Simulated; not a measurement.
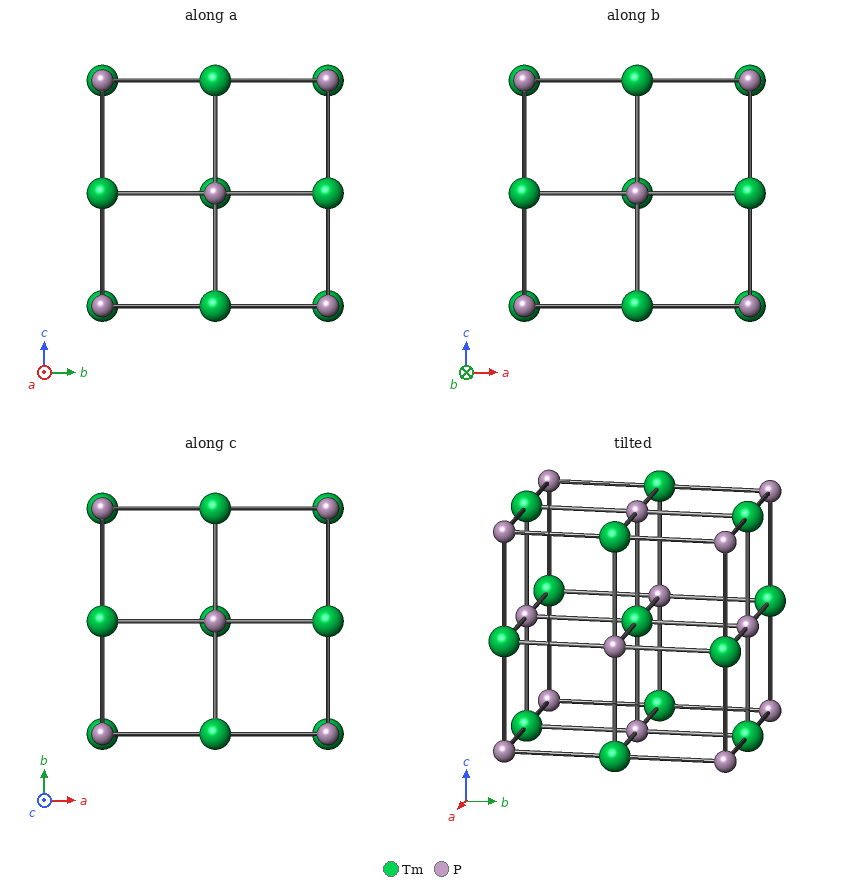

Ball-and-stick drawing of the structure, looking along the a axis, along the b axis, along the c axis and slightly off an axis. Lines trace the edges of the conventional unit cell.

Lattice parameters: a = 5.6249 Å, b = 5.6249 Å, c = 5.6249 Å, α = 90.000°, β = 90.000°, γ = 90.000°.

### Write down what is shown as a CIF in P1 with every atom of the cell.

```cif
data_structure
_symmetry_space_group_name_H-M 'P 1'
_symmetry_Int_Tables_number 1
_cell_length_a 5.6249
_cell_length_b 5.6249
_cell_length_c 5.6249
_cell_angle_alpha 90.000
_cell_angle_beta 90.000
_cell_angle_gamma 90.000
_cell_volume 177.97
loop_
_atom_site_label
_atom_site_type_symbol
_atom_site_fract_x
_atom_site_fract_y
_atom_site_fract_z
_atom_site_occupancy
Tm1 Tm 0.5000 0.0000 0.0000 1
P1 P 0.0000 0.0000 0.0000 1
Tm2 Tm 0.5000 0.5000 0.5000 1
P2 P 0.0000 0.5000 0.5000 1
Tm3 Tm 0.0000 0.0000 0.5000 1
P3 P 0.5000 0.0000 0.5000 1
Tm4 Tm 0.0000 0.5000 0.0000 1
P4 P 0.5000 0.5000 0.0000 1
```

The cell started as a structure type filled with these elements by a generator (whether the compound takes this form wasn't checked). Earlier steps of the study, as a rule a relaxation of our own, may have changed the cell and positions, so they can lie some per cent off the listed ones. It was the input of a calculation with the program.

Run time: the PBEsol single point behind this (4 atoms in its input) took 23 s of wall time on 2 threads of Arm Neoverse V2, with a peak memory of 0.56 GiB. The command was `dft run input.yaml --threads 2 --pin off --max-ram 2662MiB --backend cpu --events-out ev --progress --plain --runs-dir out`. The host was shared with other jobs. The program was a development build.
